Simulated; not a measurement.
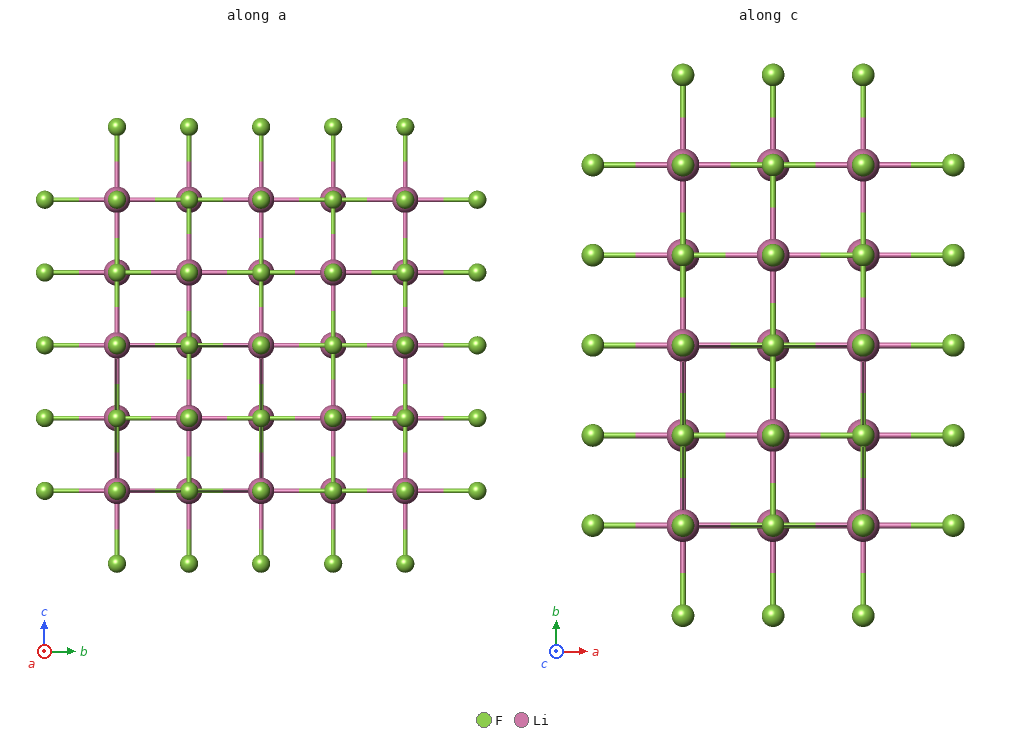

Ball-and-stick drawing of the structure, looking along the a axis and along the c axis. The solid frame is a single drawn cell (a repeat of the simulation cell) within a 1×2×2 block. A few atoms beyond the faces are included.

LiF, a = 3.99 Å, b = 3.99 Å, c = 4.03 Å, α = 90.00°, β = 90.00°, γ = 90.00°.

Level of theory and settings: G0W0 on PBE, plane waves, PAW, wavefunction cutoff 420 eV, k-points about 0.45 Å⁻¹ apart, no spin polarisation.

Is the electronic structure metallic or gapped?

Answer. An insulator with a GW gap of 13.46 eV on the k-mesh; by the Kohn–Sham levels that the GW step starts from, with a gap of 9.24 eV, direct.

Starting structure: a structure type filled with these elements by a generator (whether the compound takes this form wasn't checked). Earlier steps of the study may have refined or changed the cell and positions. A calculation with the program used it as input.

Timing: the run behind this (2 atoms in its input) took 66 s of wall time on 2 threads (processor not recorded). The program was a development build.
